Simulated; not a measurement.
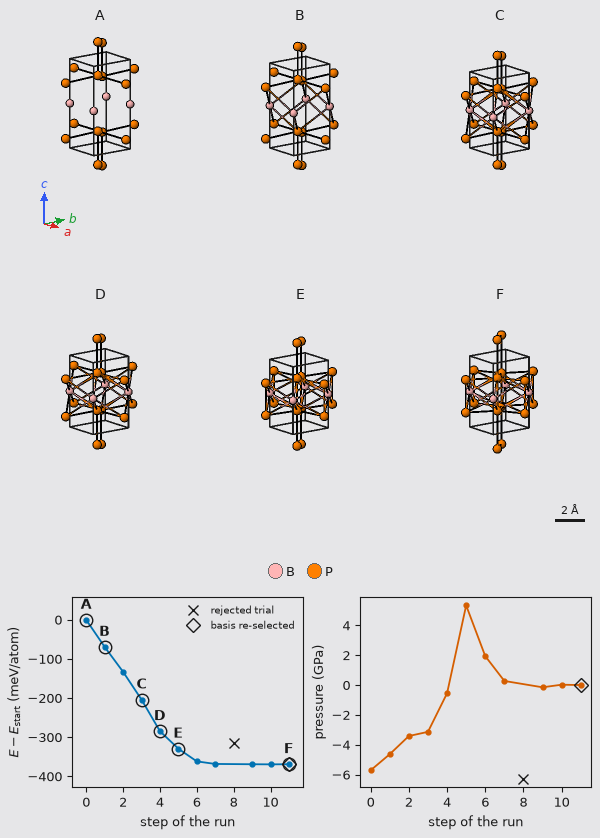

Frames of a relaxation of solid BP4 (a generated structure, set up in P-3m1) (coarse preliminary run), marked on the history of the run. A ball-and-stick model of the cell of the calculation, seen slightly off an axis.

These are results of DFT PBE, scalar-relativistic, plane waves, PAW, not measurements.

Input file:
```yaml
crystal:
  lattice:
    - [4.20420345, 0.0, 0.0]
    - [-2.10210173, 3.64094699, 0.0]
    - [0.0, 0.0, 6.24292018]
  atoms:
    - { symbol: B, position: [0.0, 0.0, 0.5] }
    - { symbol: P, position: [0.33333333, 0.66666667, 0.15634614] }
    - { symbol: P, position: [0.66666667, 0.33333333, 0.84365386] }
    - { symbol: P, position: [0.33333333, 0.66666667, 0.78032233] }
    - { symbol: P, position: [0.66666667, 0.33333333, 0.21967767] }
basis:
  ecutwfc: 420
kpoints:
  mp_grid: { grid: [6, 6, 4] }
hamiltonian:
  xc: pbe
scf:
  occupations: { method: gaussian, width: 0.1 }
  lower_state_search: "off"
output:
  forces: true
  stress: true
  eigenvalues: true
relax:
  adjacent_minimum: "off"
  f_tol: 0.04
  max_steps: 70
  cell: { stress_tol: 0.4 }
```

Command:
```bash
dft run input.yaml --threads 1 --pin off --max-ram 2560MiB --backend cpu --events-out ev --progress --plain --runs-dir out
```

### What happens along the run?

The largest moves relative to the cell, 0.56 Å, are those of P2 and P3. P3 goes along −c. B stays in place. The drawn cell changes as follows: a = b 4.204 → 4.128 Å (−1.8 %), c 6.243 → 4.959 Å (−20.6 %); the volume changes by −23.4 %. Some distances before and after: P2–P4 3.895 → 2.293 Å, B1–P2 3.240 → 2.645 Å, B1–P4 2.992 → 2.645 Å, P2–P4 (another image) 2.347 → 2.666 Å. New near contacts form, among them: P2–P4 (3.90 → 2.29 Å), P3–P5 (3.90 → 2.29 Å). Among the angles between lasting bonds that change: P2–P4–P3 80.7° → 90.0°, P4–P3–P5 99.3° → 90.0°, P4–P3–P4 117.5° → 120.0°. The space group (tolerance 0.01 Å) goes from P-3m1 (No. 164) to P6/mmm (No. 191). After 9 accepted moves (11 points after the start) the energy has fallen by 369 meV per atom. Largest force component: 0.02 eV/Å at the start, 0.0015 eV/Å at the end. The pressure goes from −5.70 to 0.01 GPa. The line search rejected the trial step at point 8 of the run, counted from 0. At 1 point the geometry stayed and the basis and grid were re-selected for the new cell (energy shift of 0.3 meV per atom at most each time). Cost: 33 s on 1 thread of Arm Neoverse V2 (shared host), peak memory 0.34 GiB. Energy changes below include the shifts from bases selected anew. From step 0 to 1: P atoms move most (0.06 Å), volume −6.5 %, energy −69.1 meV per atom. From step 1 to 3: P atoms move most (0.12 Å), volume −12.1 %, energy −135 meV per atom. From step 3 to 4: P atoms move most (0.13 Å), volume −7.7 %, energy −80.7 meV per atom. From step 4 to 5: P atoms move most (0.15 Å), volume −6.3 %, energy −44.8 meV per atom. From step 5 to 11: P atoms move most (0.14 Å), volume +7.7 %, energy −39.6 meV per atom.

```json
{"step": "0", "E − E(0), meV/atom": "0.00", "largest force component, eV/Å": "0.0196", "pressure, GPa": "-5.70", "volume, Å³/atom": "19.112", "note": ""}
{"step": "1", "E − E(0), meV/atom": "-69.09", "largest force component, eV/Å": "0.2213", "pressure, GPa": "-4.62", "volume, Å³/atom": "17.864", "note": ""}
{"step": "2", "E − E(0), meV/atom": "-132.68", "largest force component, eV/Å": "0.4583", "pressure, GPa": "-3.40", "volume, Å³/atom": "16.729", "note": ""}
{"step": "3", "E − E(0), meV/atom": "-203.61", "largest force component, eV/Å": "0.6685", "pressure, GPa": "-3.12", "volume, Å³/atom": "15.710", "note": ""}
{"step": "4", "E − E(0), meV/atom": "-284.32", "largest force component, eV/Å": "0.8978", "pressure, GPa": "-0.54", "volume, Å³/atom": "14.503", "note": ""}
{"step": "5", "E − E(0), meV/atom": "-329.11", "largest force component, eV/Å": "0.7410", "pressure, GPa": "5.34", "volume, Å³/atom": "13.593", "note": ""}
{"step": "6", "E − E(0), meV/atom": "-361.44", "largest force component, eV/Å": "0.2549", "pressure, GPa": "1.95", "volume, Å³/atom": "14.076", "note": ""}
{"step": "7", "E − E(0), meV/atom": "-368.04", "largest force component, eV/Å": "0.0464", "pressure, GPa": "0.28", "volume, Å³/atom": "14.632", "note": ""}
{"step": "8", "E − E(0), meV/atom": "-315.61", "largest force component, eV/Å": "0.1422", "pressure, GPa": "-6.27", "volume, Å³/atom": "15.715", "note": "rejected"}
{"step": "9", "E − E(0), meV/atom": "-368.80", "largest force component, eV/Å": "0.0285", "pressure, GPa": "-0.14", "volume, Å³/atom": "14.648", "note": ""}
{"step": "10", "E − E(0), meV/atom": "-369.07", "largest force component, eV/Å": "0.0012", "pressure, GPa": "0.03", "volume, Å³/atom": "14.635", "note": ""}
{"step": "11", "E − E(0), meV/atom": "-368.74", "largest force component, eV/Å": "0.0015", "pressure, GPa": "0.01", "volume, Å³/atom": "14.635", "note": "same geometry, new basis"}
```
